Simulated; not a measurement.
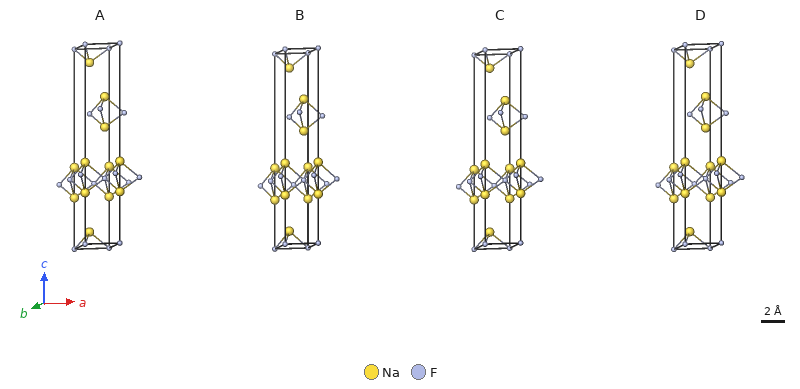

4 geometries from one relaxation of a crystal of Na2F (built on the 3R molybdenite_160 type) (coarse preliminary run), in shuffled order. Style: ball-and-stick. Shown: the conventional cell (3 times the calculation's cell), from a free direction. Lengths and directions refer to the drawn axes.

Case: 3R molybdenite type (R3m, No. 160).

Level of theory: DFT PBE, scalar-relativistic, plane waves, PAW. (plane-wave cutoff 420 eV; k-point mesh 6 × 6 × 6; occupations gaussian; smearing width 0.1 eV; no spin polarisation; cell and atoms relaxed; force threshold 0.04 eV/Å; at most 70 steps)

Question: Put them in the order of the run, from the start to the converged end.

Answer: B, A, C, D. They are steps 0, 1, 2, 8, at +0.221 eV per cell of the calculation, +89.4 meV per cell of the calculation, +58.1 meV per cell of the calculation relative to the last. The largest move relative to the cell is that of a Na atom, 0.059 Å along −c. By element the largest moves are Na 0.059 Å, F 0.002 Å. The volume changes by +22.9 %, with a = b 3.072 → 3.368 Å (+9.6 %), c 17.840 → 18.241 Å (+2.2 %). Some distances before and after: Na–Na 3.072 → 3.368 Å, F–Na 2.296 → 2.417 Å, Na–Na 2.917 → 2.866 Å. Bond angles that change, for instance: Na–F–Na 78.9° → 72.8°, F–Na–F 84.0° → 88.5°, Na–F–Na 84.0° → 88.3°. The space group stays R3m (No. 160). After 6 accepted moves (8 points after the start) the energy has fallen by 0.221 eV per cell of the calculation. Largest force component: 0.066 eV/Å at the start, 0.0016 eV/Å at the end. Pressure: 6.03 GPa at the start and 0.05 GPa at the end. The SCF was repeated twice at an unchanged geometry on a basis and grid sized afresh for the cell, which shifted the energy by 39.4 meV per cell of the calculation at most. Cost: 18 s on 1 thread of Intel(R) Xeon(R) Platinum 8488C (Sapphire Rapids) (shared host), peak memory 0.37 GiB.

Limits of the set-up: without a dispersion correction the spacing of layers or molecules that only dispersion holds together is unreliable.
